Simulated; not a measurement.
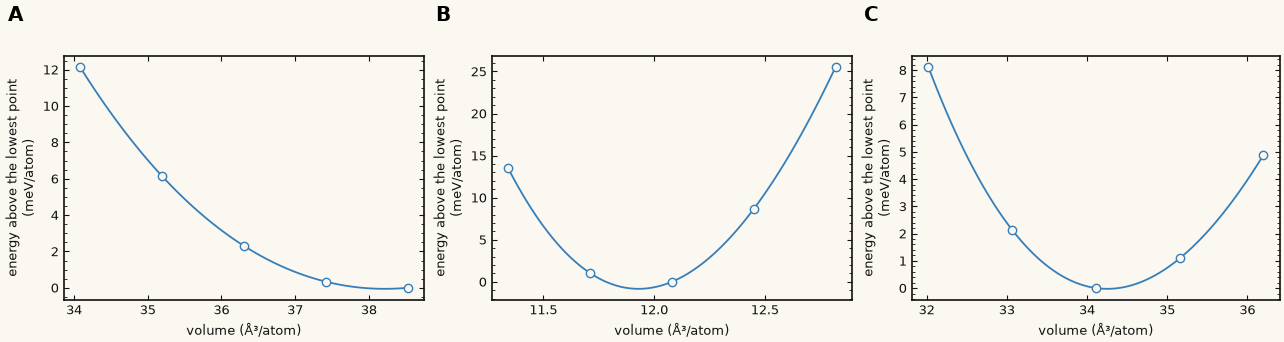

Each panel shows the energy above the lowest point against volume for one of these solids: Na, Im-3m (No. 229); NaI, Fm-3m (No. 225); ZnO, F-43m (No. 216).

How it was computed, with a development build: equation of state of a cubic crystal from periodic Kohn-Sham density functional theory without spin, third-order Birch-Murnaghan fit to the free energies; pressure corrected for the finite basis. Level: HSE06.

> Which panel belongs to which solid?

A is Na (energy above the lowest point from 0.0 meV/atom to 12.2 meV/atom, V0 38.22 Å³/atom, B0 7.32 GPa); B is ZnO (energy above the lowest point from 0.0 meV/atom to 25.5 meV/atom, V0 11.93 Å³/atom, B0 145 GPa); C is NaI (energy above the lowest point from 0.00 meV/atom to 8.12 meV/atom, V0 34.25 Å³/atom, B0 15.8 GPa).

For Na, limits of the calculation: modest k-mesh, values are not fully converged in k.

For NaI, limits of the calculation: pseudopotentials made with PBE, not this functional.

For ZnO, limits of the calculation: cubic model structure, not the ambient form; modest k-mesh, values are not fully converged in k; pseudopotentials made with PBE, not this functional.
